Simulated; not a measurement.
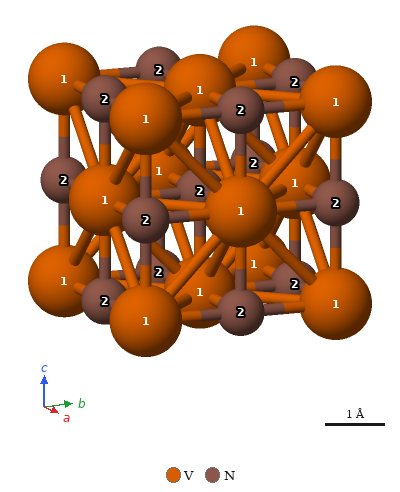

**Figure 1.** The starting structure (ball-and-stick view of the cell 4 times as large as that of the calculation, set on its symmetry axes, seen slightly off an axis; atoms are numbered from 1 in the order of the input). Near neighbours in the crystal (not all of them lie inside the picture): V has 6 N at 1.76 Å and 12 V at 2.48 Å; N has 6 V at 1.76 Å.

**Run report: VN, geometry relaxation**

System: VN (Fm-3m, 2 atoms in the cell).
Method: DFT, PBE, PAW with the program's default frozen-core files, scalar-relativistic, no spin polarisation.

The structure was built on a prototype by a generator; it need not be a known phase. Its volume is 0.62 times that of the source entry. It belongs to a series of runs on one base structure; here: rocksalt relaxed under pressure, PAW files. Figures and captions count atoms from 1; the log counts them from 0 in places.

**The program's output**
```
Engine: dft, x86_64-unknown-linux-gnu
Pseudopotentials: kind: paw
Pseudopotential: V, paw, valence charge 13, recommended cutoff 420 eV (normal), V.paw
Pseudopotential: N, paw, valence charge 5, recommended cutoff 420 eV (normal), N.paw
Functional definition: PBE
  parameter kappa = 0.804
  parameter beta = 0.06672455060314922
  exchange = pbe_x(kappa = kappa, mu = beta*pi^2/3)
  correlation = pbe_c(beta = beta)
Crystal: 2 atoms, lattice volume = 10.819 Å³
Basis set: ecut = 420 eV, 181 PW (Γ), exchange–correlation on 36×36×36 points (8 copies of the dense FFT grid, shifted against one another)
Bands: 13, of which v1, the nominal top of the filled ones, is band 9 counted from 1 (8 counted from 0)
Symmetry: 48 space group operations
Space group: Fm-3m (ITA 225), of the structure as read, at distance tolerance 2.2e-5 Å
k-points: 195 of 5832
Non-local potential: V, projectors of the file, l = 0: 3, l = 1: 2, l = 2: 3, l = 3: 1
Non-local potential: N, projectors of the file, l = 0: 2, l = 1: 2, l = 2: 1
PAW form: soft (Blöchl's): semilocal exchange-correlation on the pseudo side does not see the compensation charge
PAW one-centre angular grid: V, 590 points (default); XC on 64 Gauss nodes
PAW one-centre angular grid: N, 110 points (default); XC on 64 Gauss nodes
Initial density: superposition of atomic densities (neutral atoms: chi_scale 0, normalization atom), corrected by the library's trained network
Initial wavefunctions: pseudopotential atomic-orbital guess
Functional: x = pbe(κ = 0.804, μ = 0.2195149727645171), c = pbe(β = 0.06672455060314922)
SCF iter   1: F=—  HF=-3292.774640 eV  |F-HF|=—  |Δ(HF+E_count)|=         —  Δρ=3.98e-2  dr2=1.30e-1  ethr=1.77e-3  ⟨swp⟩=5.0  Hψ=27362  notcnv=0  defer=48
automatic band count: the SCF goes on with 17 bands, as 13 were too few: the levels above may hold too much charge
preconditioner: auto → none  [metal: Δε(μ)=0.027 eV  Ē_g=32.513 eV  σ=0.080 eV  W_gap=0.08  n_scr=0 (ndim 8)  ℏωp=45.2 eV  f_vac=0.000  D(μ)=0.78/eV (n_scr^D=14)]
SCF iter   2: F=—  HF=-3292.744801 eV  |F-HF|=—  |Δ(HF+E_count)|=   2.98e-2  Δρ=1.50e-2  dr2=1.85e-2  ethr=7.23e-4  ⟨swp⟩=2.0  Hψ=5955  notcnv=0  defer=368
SCF iter   3: F=—  HF=-3292.741363 eV  |F-HF|=—  |Δ(HF+E_count)|=   3.44e-3  Δρ=1.87e-3  dr2=2.44e-4  ethr=1.03e-4  ⟨swp⟩=2.0  Hψ=3712  notcnv=0  defer=368
SCF iter   4: F=—  HF=-3292.741340 eV  |F-HF|=—  |Δ(HF+E_count)|=   2.29e-5  Δρ=2.18e-4  dr2=1.41e-6  ethr=1.36e-6  ⟨swp⟩=1.8  Hψ=3271  notcnv=0  defer=368
SCF iter   5: F=—  HF=-3292.741315 eV  |F-HF|=—  |Δ(HF+E_count)|=   2.55e-5  Δρ=2.85e-5  dr2=5.77e-8  ethr=7.83e-9  ⟨swp⟩=2.3  Hψ=4127  notcnv=0  defer=368
SCF iter   6: F=-3292.741315 eV  HF=-3292.741315 eV  |F-HF|=6.37e-12  |Δ(HF+E_count)|=   1.53e-8  Δρ=9.50e-7  dr2=2.83e-11  ethr=3.21e-10  ⟨swp⟩=5.4  Hψ=13414  notcnv=0
SCF 1 converged in 6 iterations: F = -3292.741315 eV  dr2 = 2.83e-11
  greatest PAW one-centre occupation: 1.003 electrons in one spin orbital (limit 2), on the V atom at site 0 (counted from 0), in its partial waves of l = 1
relax step   1: F+E_penalty+E_count = -3292.74131477 eV  Δ(F+E_penalty+E_count) = +0.000e0 eV  max|allowed force component| = 8.546e-30 eV/Å  Δτ_max = 0.0000 Å  P = +411.541 GPa  Ω = 10.819 Å³  (6 SCF iters, dr2 threshold 1.00e-7 eV, accepted)
Crystal: 2 atoms, lattice volume = 10.828 Å³
Bands: 17, of which v1, the nominal top of the filled ones, is band 9 counted from 1 (8 counted from 0)
Initial density: handed on by an earlier stage of this run
Initial wavefunctions: those handed on with the density
iter 1 solved again at ethr=4.69e-8 eV; its pass at ethr=3.10e-3 eV (dr2=8.44e-6 eV) is discarded
SCF iter   1: F=—  HF=-3292.762320 eV  |F-HF|=—  |Δ(HF+E_count)|=         —  Δρ=3.10e-4  dr2=8.06e-6  ethr=4.69e-8  ⟨swp⟩=1.0  Hψ=15274  notcnv=0
preconditioner: auto → none  [metal: Δε(μ)=0.035 eV  Ē_g=32.496 eV  σ=0.080 eV  W_gap=0.11  n_scr=0 (ndim 8)  ℏωp=45.1 eV  f_vac=0.000  D(μ)=0.72/eV (n_scr^D=8)]
SCF iter   2: F=—  HF=-3292.762296 eV  |F-HF|=—  |Δ(HF+E_count)|=   2.47e-5  Δρ=1.24e-4  dr2=1.47e-6  ethr=4.48e-8  ⟨swp⟩=1.0  Hψ=3331  notcnv=0
iter 3 did not close the SCF: its close was put off for the readings that it lacked (scf_convergence_deferred on its scf_iter line)
SCF iter   3: F=-3292.762295 eV  HF=-3292.762295 eV  |F-HF|=1.15e-8  |Δ(HF+E_count)|=   2.22e-7  Δρ=1.60e-5  dr2=2.01e-8  ethr=8.17e-9  ⟨swp⟩=1.0  Hψ=3361  notcnv=0
iter 4 did not close the SCF: its close was put off for the readings that it lacked (scf_convergence_deferred on its scf_iter line)
SCF iter   4: F=-3292.762295 eV  HF=-3292.762295 eV  |F-HF|=1.27e-11  |Δ(HF+E_count)|=  5.48e-10  Δρ=3.07e-6  dr2=2.79e-10  ethr=1.11e-10  ⟨swp⟩=1.3  Hψ=3563  notcnv=0
iter 5 did not close the SCF: its close was put off for the readings that it lacked (scf_convergence_deferred on its scf_iter line)
SCF iter   5: F=-3292.762295 eV  HF=-3292.762295 eV  |F-HF|=3.18e-12  |Δ(HF+E_count)|=  5.18e-11  Δρ=2.17e-7  dr2=3.76e-12  ethr=1.55e-12  ⟨swp⟩=1.9  Hψ=3784  notcnv=0
SCF iter   6: F=-3292.762295 eV  HF=-3292.762295 eV  |F-HF|=9.09e-13  |Δ(HF+E_count)|=  9.09e-13  Δρ=2.15e-8  dr2=3.28e-14  ethr=1.00e-12  ⟨swp⟩=1.0  Hψ=7410  notcnv=0
SCF 2 converged in 6 iterations: F = -3292.762295 eV  dr2 = 3.28e-14
relax step   2: F+E_penalty+E_count = -3292.76229533 eV  Δ(F+E_penalty+E_count) = -2.098e-2 eV  max|allowed force component| = 3.155e-29 eV/Å  Δτ_max = 0.0000 Å  P = +410.245 GPa  Ω = 10.828 Å³  energy of the carried Pulay correction = -4.868e-5 eV  (6 SCF iters, dr2 threshold 2.00e-7 eV, accepted)
Crystal: 2 atoms, lattice volume = 10.829 Å³
iter 1 solved again at ethr=1.67e-9 eV; its pass at ethr=3.10e-3 eV (dr2=3.01e-7 eV) is discarded
SCF iter   1: F=—  HF=-3292.766285 eV  |F-HF|=—  |Δ(HF+E_count)|=         —  Δρ=5.81e-5  dr2=2.86e-7  ethr=1.67e-9  ⟨swp⟩=1.0  Hψ=15274  notcnv=0
preconditioner: auto → none  [metal: Δε(μ)=0.035 eV  Ē_g=32.494 eV  σ=0.080 eV  W_gap=0.11  n_scr=0 (ndim 8)  ℏωp=45.1 eV  f_vac=0.000  D(μ)=0.72/eV (n_scr^D=8)]
iter 2 did not close the SCF: its close was put off for the readings that it lacked (scf_convergence_deferred on its scf_iter line)
SCF iter   2: F=-3292.766261 eV  HF=-3292.766262 eV  |F-HF|=4.47e-8  |Δ(HF+E_count)|=   2.31e-5  Δρ=2.41e-5  dr2=5.43e-8  ethr=1.59e-9  ⟨swp⟩=2.0  Hψ=4294  notcnv=0
iter 3 did not close the SCF: its close was put off for the readings that it lacked (scf_convergence_deferred on its scf_iter line)
SCF iter   3: F=-3292.766262 eV  HF=-3292.766262 eV  |F-HF|=2.32e-10  |Δ(HF+E_count)|=   7.75e-9  Δρ=2.71e-6  dr2=4.83e-10  ethr=3.02e-10  ⟨swp⟩=1.5  Hψ=3731  notcnv=0
iter 4 did not close the SCF: its close was put off for the readings that it lacked (scf_convergence_deferred on its scf_iter line)
SCF iter   4: F=-3292.766262 eV  HF=-3292.766262 eV  |F-HF|=1.82e-12  |Δ(HF+E_count)|=  5.14e-11  Δρ=5.69e-7  dr2=1.12e-11  ethr=2.68e-12  ⟨swp⟩=2.2  Hψ=4552  notcnv=0
iter 5 did not close the SCF: its close was put off for the readings that it lacked (scf_convergence_deferred on its scf_iter line)
SCF iter   5: F=-3292.766262 eV  HF=-3292.766262 eV  |F-HF|=4.55e-13  |Δ(HF+E_count)|=  3.18e-12  Δρ=4.83e-8  dr2=1.34e-13  ethr=1.00e-12  ⟨swp⟩=1.0  Hψ=3315  notcnv=0
SCF iter   6: F=-3292.766262 eV  HF=-3292.766262 eV  |F-HF|=2.27e-12  |Δ(HF+E_count)|=  9.09e-13  Δρ=6.61e-9  dr2=7.46e-16  ethr=1.00e-12  ⟨swp⟩=1.0  Hψ=7410  notcnv=0
SCF 3 converged in 6 iterations: F = -3292.766262 eV  dr2 = 7.46e-16
relax step   3: F+E_penalty+E_count = -3292.76626154 eV  Δ(F+E_penalty+E_count) = -3.966e-3 eV  max|allowed force component| = 2.235e-29 eV/Å  Δτ_max = 0.0000 Å  P = +410.000 GPa  Ω = 10.829 Å³  energy of the carried Pulay correction = -5.790e-5 eV  (6 SCF iters, dr2 threshold 1.50e-7 eV, accepted)
Initial wavefunctions: pseudopotential atomic-orbital guess (no wavefunctions were taken with the density)
iter 1 solved again at ethr=2.04e-8 eV; its pass at ethr=3.10e-3 eV (dr2=3.66e-6 eV) is discarded
SCF iter   1: F=—  HF=-3292.766347 eV  |F-HF|=—  |Δ(HF+E_count)|=         —  Δρ=7.53e-6  dr2=1.02e-9  ethr=2.04e-8  ⟨swp⟩=2.7  Hψ=23293  notcnv=0
SCF iter   2: F=—  HF=-3292.766326 eV  |F-HF|=—  |Δ(HF+E_count)|=   2.16e-5  Δρ=3.83e-6  dr2=1.72e-10  ethr=5.69e-12  ⟨swp⟩=2.5  Hψ=5288  notcnv=0
iter 3 did not close the SCF: its close was put off for the readings that it lacked (scf_convergence_deferred on its scf_iter line)
SCF iter   3: F=-3292.766326 eV  HF=-3292.766326 eV  |F-HF|=2.36e-11  |Δ(HF+E_count)|=  4.01e-10  Δρ=9.56e-7  dr2=1.39e-11  ethr=1.00e-12  ⟨swp⟩=2.5  Hψ=5152  notcnv=0
iter 4 did not close the SCF: its close was put off for the readings that it lacked (scf_convergence_deferred on its scf_iter line)
SCF iter   4: F=-3292.766326 eV  HF=-3292.766326 eV  |F-HF|=0.00e0  |Δ(HF+E_count)|=  2.55e-11  Δρ=7.96e-8  dr2=1.34e-13  ethr=1.00e-12  ⟨swp⟩=1.0  Hψ=3315  notcnv=0
iter 5 did not close the SCF: its close was put off for the readings that it lacked (scf_convergence_deferred on its scf_iter line)
SCF iter   5: F=-3292.766326 eV  HF=-3292.766326 eV  |F-HF|=0.00e0  |Δ(HF+E_count)|=  4.55e-13  Δρ=3.09e-8  dr2=2.03e-14  ethr=1.00e-12  ⟨swp⟩=1.0  Hψ=3315  notcnv=0
iter 6 did not close the SCF: its close was put off for the readings that it lacked (scf_convergence_deferred on its scf_iter line)
SCF iter   6: F=-3292.766326 eV  HF=-3292.766326 eV  |F-HF|=0.00e0  |Δ(HF+E_count)|=  4.55e-13  Δρ=7.06e-9  dr2=9.08e-16  ethr=1.00e-12  ⟨swp⟩=1.0  Hψ=3315  notcnv=0
SCF iter   7: F=-3292.766326 eV  HF=-3292.766326 eV  |F-HF|=0.00e0  |Δ(HF+E_count)|=    0.00e0  Δρ=1.87e-9  dr2=7.76e-17  ethr=1.00e-12  ⟨swp⟩=1.0  Hψ=7412  notcnv=0
SCF 4 converged in 7 iterations: F = -3292.766326 eV  dr2 = 7.76e-17
relax step   4: F+E_penalty+E_count = -3292.76632574 eV  Δ(F+E_penalty+E_count) = -6.421e-5 eV  max|allowed force component| = 2.472e-29 eV/Å  Δτ_max = 0.0000 Å  P = +410.005 GPa  Ω = 10.829 Å³  stress off target by 5.28e-3 GPa  SCF on the basis re-selected at this cell (its energy is not comparable with the rows above)  (7 SCF iters)
```

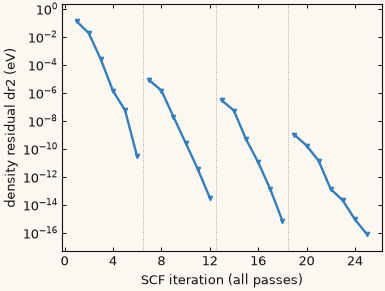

**Figure 2.** Convergence of the self-consistent field: density residual dr2 against the SCF iteration. The dotted lines part the SCF passes of the relaxation: geometry steps, rejected trials and re-solves on a re-selected basis. The passes take 6, 6, 6 and 7 iterations.

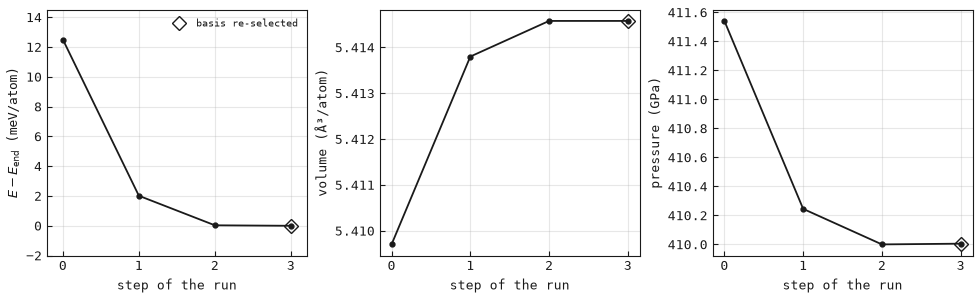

**Figure 3.** Progress of the relaxation, step by step (the first geometry is step 0 here and step 1 in the log). The atoms keep their places relative to the cell (all moves are under 0.005 Å). Cell: a = b = c 3.511 → 3.512 Å (0.0 %). Volume +0.1 %. The space group stays Fm-3m (No. 225). The energy falls by 12.5 meV per atom in 2 geometry steps. All forces vanish by symmetry, so only the cell relaxes. The pressure goes from 411.54 to 410.01 GPa. A last SCF at the same geometry on a re-selected plane-wave basis shifts the energy by next to nothing (0.0 meV per atom).

```
basis re-selected at this cell: Δ(F+E_penalty+E_count) = -6.421e-5 eV, ΔP = +0.005 GPa vs the last step (what re-selecting the basis moved, of the pressure what is left beyond the Pulay correction that the steps carried, after the strain that the cell walked since its last selection, with what the two solves' SCF thresholds leave and, on support functions, any second-order correction that the steps lacked; it is no measure of the basis error at this ecutwfc). This SCF's stress stands 5.28e-3 GPa from its target on what of the cell is left free (relax.cell.stress_tol is 2.05e-1 GPa) and its largest allowed force component is 2.47e-29 eV/Å (relax.f_tol is 5.00e-3 eV/Å): within both
SCF converged after 7 iterations
Free energy (F): -3292.766326 eV
Harris-Foulkes:  -3292.766326 eV  (|F-HF|=0.00e0)
Internal energy: -3292.750745 eV  (E = F + TS)
E sigma→0 (E₀):  -3292.758535 eV
Entropy (-TS):   -0.015581 eV (-7.790 meV/atom)
Fermi energy:    31.127955 eV
--- Per-component energies (eV) ---
  E_band       = 97.955569
  E_kinetic    = 511.029762
  E_local      = -559.742910  (includes V_loc(G=0)·N_el)
  E_nonlocal   = 6.741663
  E_hartree    = 312.258155
  E_xc         = -201.086655
  E_vxc        = -256.247496  (∫ρ·V_xc dr)
  E_paw        = -1248.057965  (= ΣΔE_a)
  E_vpaw       = -228.342189  (= ΣTr[D̂ρ^β])
  E_aug_tail   = 0.000429  (compensation charges beyond the density's cutoff)
  E_ewald      = -2113.893223
  E_smearing   = -0.015581  (= −TS)
  E_closure    = 0.000000  (closes the sum)
  Σ components = -3292.766326   (vs F -3292.766326, Δ=0.00e0)
--- Forces (eV/Å), atoms counted from 1 ---
  atom   1  V     -0.00000000    -0.00000000    -0.00000000
  atom   2  N      0.00000000    -0.00000000    -0.00000000
  max |Σ_I F_I| component: 3.05e-29 eV/Å
--- Stress (GPa, compression-positive) ---
      410.005285      -0.000000      -0.000000
       -0.000000     410.005285      -0.000000
       -0.000000      -0.000000     410.005285
  P = ⅓ Tr σ = 410.0053 GPa (4100.053 kbar)
--- Band table (eV; the first three rows and the last of 195) ---
  k-point 0: bands = ["-34.8224", "-7.6573", "-7.6573", "-7.6573", "9.7148", "27.9070", "27.9070", "27.9070", "27.9935", "27.9935", "27.9935", "30.1963", "30.1963", "44.1348", "46.0203", "58.1959", "58.1959"]
  k-point 1: bands = ["-34.8061", "-7.7456", "-7.6626", "-7.6626", "9.8507", "26.8370", "27.0383", "27.0383", "28.2819", "28.2819", "28.8819", "30.9683", "30.9683", "44.2713", "46.2226", "58.0606", "58.0683"]
  k-point 2: bands = ["-34.7589", "-7.9950", "-7.6779", "-7.6779", "10.2422", "25.5853", "25.8327", "25.8327", "28.6075", "28.6075", "29.6393", "32.4119", "32.4119", "44.6126", "46.7445", "57.6563", "57.6563"]
  k-point 194: bands = ["-34.0665", "-9.2713", "-9.0390", "-8.5691", "12.3581", "22.1097", "22.7475", "22.8082", "30.8078", "32.0371", "33.7459", "36.3760", "37.1008", "48.0380", "48.5262", "52.8309", "57.6934"]
--- Relaxed structure (3 steps of the walk, 3 accepted, 1 SCFs on fresh bases) ---
  F+E_penalty+E_count = -3292.76632574 eV   max|allowed force component| = 2.472e-29 eV/Å   (the final SCF, on the basis selected at the relaxed cell)
  cell:  # Å, volume = 10.8292 Å³
    - [-7.702551742574154e-34, 1.7559880663883756, 1.7559880663883756]
    - [1.7559880663883756, -8.662132455922502e-34, 1.7559880663883756]
    - [1.7559880663883756, 1.7559880663883756, 9.595807133483484e-35]
  atoms:
    - { symbol: V, position: [-2.1874303968098278e-37, 2.9909762568789465e-37, 2.0088646501223696e-37] }
    - { symbol: N, position: [0.49999999999999994, 0.49999999999999994, 0.49999999999999994] }
```

**Trajectory as extended XYZ (Å, eV, eV/Å), 4 frames, from step=1 to step=4**
```
2
Lattice="0.0000 1.7555 1.7555 1.7555 0.0000 1.7555 1.7555 1.7555 0.0000" Properties=species:S:1:pos:R:3:forces:R:3 step=1 energy=-3292.74132 pressure_GPa=411.54
V     0.0000    0.0000    0.0000    0.0000   0.0000   0.0000
N     1.7555    1.7555    1.7555    0.0000   0.0000   0.0000
2
Lattice="0.0000 1.7559 1.7559 1.7559 0.0000 1.7559 1.7559 1.7559 0.0000" Properties=species:S:1:pos:R:3:forces:R:3 step=2 energy=-3292.76229 pressure_GPa=410.25
V     0.0000    0.0000    0.0000    0.0000   0.0000   0.0000
N     1.7559    1.7559    1.7559    0.0000   0.0000   0.0000
2
Lattice="0.0000 1.7560 1.7560 1.7560 0.0000 1.7560 1.7560 1.7560 0.0000" Properties=species:S:1:pos:R:3:forces:R:3 step=3 energy=-3292.76626 pressure_GPa=410.00
V     0.0000    0.0000    0.0000    0.0000   0.0000   0.0000
N     1.7560    1.7560    1.7560    0.0000   0.0000   0.0000
2
Lattice="0.0000 1.7560 1.7560 1.7560 0.0000 1.7560 1.7560 1.7560 0.0000" Properties=species:S:1:pos:R:3:forces:R:3 step=4 energy=-3292.76633 pressure_GPa=410.01
V     0.0000    0.0000    0.0000    0.0000   0.0000   0.0000
N     1.7560    1.7560    1.7560    0.0000   0.0000   0.0000
```

The run was set up as follows.

**The input**
```yaml
crystal:
  lattice:
    - [0.0, 1.7554607535, 1.7554607535]
    - [1.7554607535, 0.0, 1.7554607535]
    - [1.7554607535, 1.7554607535, 0.0]
  atoms:
    - { symbol: V, position: [0.0, 0.0, 0.0] }
    - { symbol: "N", position: [0.5, 0.5, 0.5] }
kpoints:
  mp_grid: { grid: [18, 18, 18] }
scf:
  occupations: { method: fermi_dirac, width: 0.08 }
hamiltonian:
  xc: pbe
  pseudopotentials: { kind: paw }
output:
  forces: true
  stress: true
  eigenvalues: true
relax:
  f_tol: 0.005
  max_steps: 40
  cell: { p_target: 410.0, stress_tol: 0.205 }
```

Command:
```bash
dft run input.yaml --threads 1 --pin off --max-ram 3584MiB --backend cpu --events-out ev --progress --plain --runs-dir out
```

**Summary**

- outcome: converged
- space group (tolerance 0.01 Å): Fm-3m (225)
- electrons treated: 18
- free energy: −3292.7663 eV
- Fermi energy: 31.128 eV
- pressure: 410.01 GPa
- final volume: 10.83 Å³
- largest force (length of the vector) at the end: under 0.001 eV/Å
- final cell: a = 2.483 Å, b = 2.483 Å, c = 2.483 Å, α = 60.00°, β = 60.00°, γ = 60.00°
- hardware: 1 thread of Intel Xeon (Sapphire Rapids), 64 GiB of memory available, shared host
- wall time: 7.8 s
- peak memory: 0.38 GiB

**Notes**

The run has no spin polarisation, so a magnetic state may lie lower. The cell was relaxed to the target pressure of the input; what is minimised is then the enthalpy E + pV.
